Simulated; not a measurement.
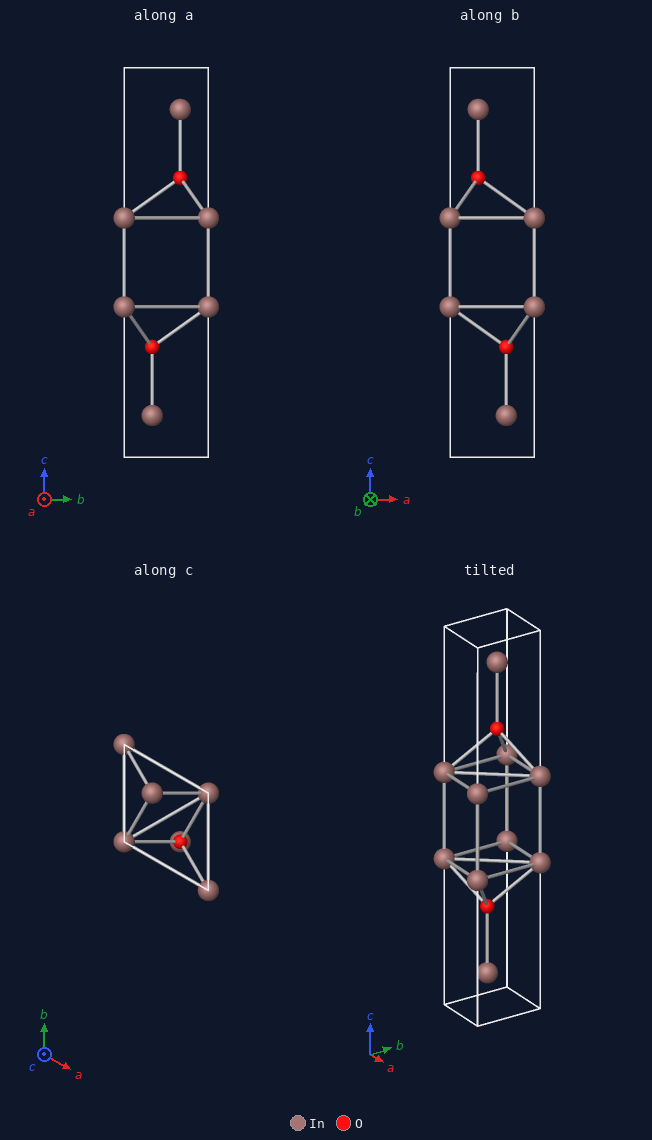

An orthographic ball-and-stick view of the structure, along the a axis, along the b axis, along the c axis and slightly off an axis. One conventional unit cell is framed, with atoms on its boundary repeated.

Lattice parameters: a = 2.991 Å, b = 2.991 Å, c = 11.961 Å, α = 90.00°, β = 90.00°, γ = 120.00°.

### Give the atomic positions as a table of Wyckoff sites, with free fractional coordinates to two decimals.

Space group P-3m1 (No. 164).
```csv
atom,site,x,y,z
In,2c,0.00,0.00,0.39
In,2d,0.6667,0.3333,0.11
O,2d,0.6667,0.3333,0.28
```

Its origin is a structure type filled with these elements by a generator (whether the compound takes this form wasn't checked). It was relaxed with DFT PBEsol, scalar-relativistic, plane waves, PAW under a constraint or pressure on the cell, so some stress remains.

At this level of theory the run's own cell isn't at rest (compressed, at 25 GPa), so its distances can differ from those at equilibrium, the more so the softer the solid.

The PBEsol cell relaxation behind this (6 atoms in its input) took 1.7 min on 2 threads of Arm Neoverse V2, with a peak memory of 0.56 GiB. Launch command: `dft run input.yaml --threads 2 --pin off --max-ram 6144MiB --backend cpu --events-out ev --progress --plain --runs-dir out`. The host was shared, and the program was a development build.
